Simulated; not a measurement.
System: zincblende BN, space group F-43m, 2 atoms in the primitive cell, relaxed with r2SCAN; unstrained, cubic a = 3.610 Å. The cell is strained biaxially in the xy plane; the length along z is relaxed again with r2SCAN. Points keep the names of the unstrained cell; those that the strain makes unlike carry their directions on the cubic axes x, y, z. Level of theory: PBE, built-in PAW set, no spin polarisation, no spin-orbit coupling, 12×12×12 k mesh, 420 eV cutoff.

At 0 % the lowest conduction levels at the points plotted lie 4.48 eV (X [100]/[010]), 4.48 eV (X [001]) and 8.85 eV (Γ) above the valence top at Γ.

How does each level move from −4 % to +4 %?

X [100]/[010] goes from 3.99 through a maximum of 4.48 eV near 0 % to 4.40 eV, X [001] falls by 1.57 eV and Γ falls by 0.84 eV. Unstrained, the X points are equivalent. At −4 % the lowest conduction level is 3.99 eV at X [100]/[010] and 5.07 eV at X [001] above the valence top, a splitting of 1.08 eV, or 271 meV for each 1 % of strain on average.

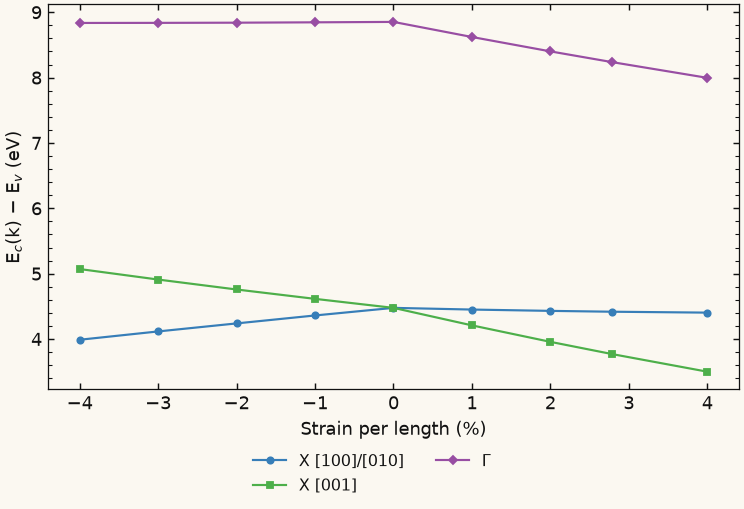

Lowest conduction level at each named k point, counted from the valence-band top at Γ.

| strain | X [100]/[010] (eV) | X [001] (eV) | Γ (eV) |
| --- | --- | --- | --- |
| −4 % | 3.99 | 5.07 | 8.84 |
| −3 % | 4.12 | 4.91 | 8.84 |
| −2 % | 4.24 | 4.76 | 8.84 |
| −1 % | 4.36 | 4.61 | 8.85 |
| 0 % | 4.48 | 4.48 | 8.85 |
| +1 % | 4.45 | 4.21 | 8.62 |
| +2 % | 4.43 | 3.96 | 8.40 |
| +2.79 % | 4.42 | 3.77 | 8.24 |
| +4 % | 4.40 | 3.50 | 8.00 |

The strain splits the threefold valence top at Γ, and levels count from its highest part. LDA, GGA and most meta-GGA functionals understate gaps. The usual form of BN is layered hexagonal.

Time and hardware: 9 timed runs behind this (PBE single point; inputs of 2 atoms) took 0.83 to 2.8 s of wall time each (median 1.2 s), on 2 to 4 threads of various AMD EPYC and Intel Xeon processors. Launch command of the longest: `dft run input.yaml --threads 4 --pin off --max-ram 4608MiB --backend cpu --events-out ev --progress --plain --runs-dir out`. The hosts were shared with other jobs. The program was a development build.
